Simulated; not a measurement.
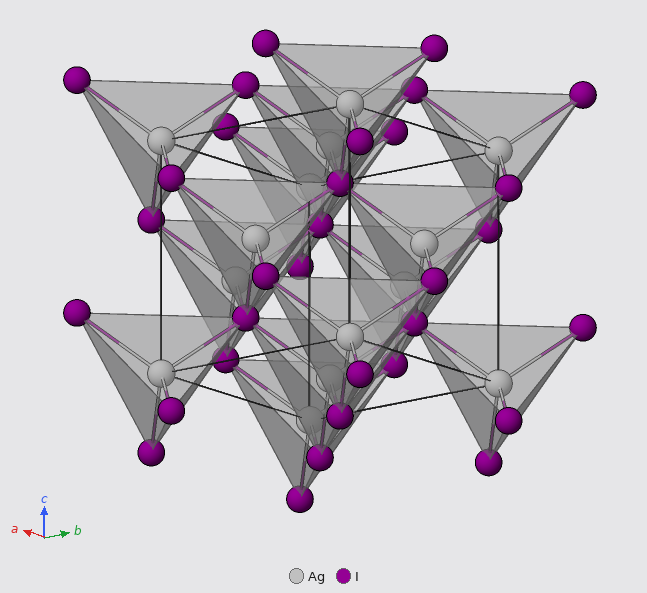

A polyhedral rendering, viewed from a general direction. Atoms at the boundary of the conventional unit cell (the box) are drawn once for each face, edge or corner they touch. Some neighbours outside the box are added.

AgI, space group F-43m (No. 216), a = 6.54 Å, b = 6.54 Å, c = 6.54 Å, α = 90.00°, β = 90.00°, γ = 90.00°.

Theory: DFT, r2SCAN, plane waves, PAW. Numerical settings: plane waves up to 500 eV, k-points about 0.28 Å⁻¹ apart, no spin polarisation.

> What is the electronic character?

A semiconductor at this level, with a gap of 1.82 eV, direct.

> Give the pressure and its sign.

The computed pressure is 0.5 GPa (compressed: it would expand).

Origin of the cell: a structure type filled with these elements by a generator (whether the compound takes this form wasn't checked). The cell was then strained or its atoms displaced on purpose. The program was used for an electronic-structure calculation on it.

Timing: the r2SCAN single point behind this (2 atoms in its input) took 8.9 s (wall time) on 2 threads of Arm Neoverse N1, with a peak memory of 0.58 GiB. The host was shared, so the time is rough. The program was a development build.
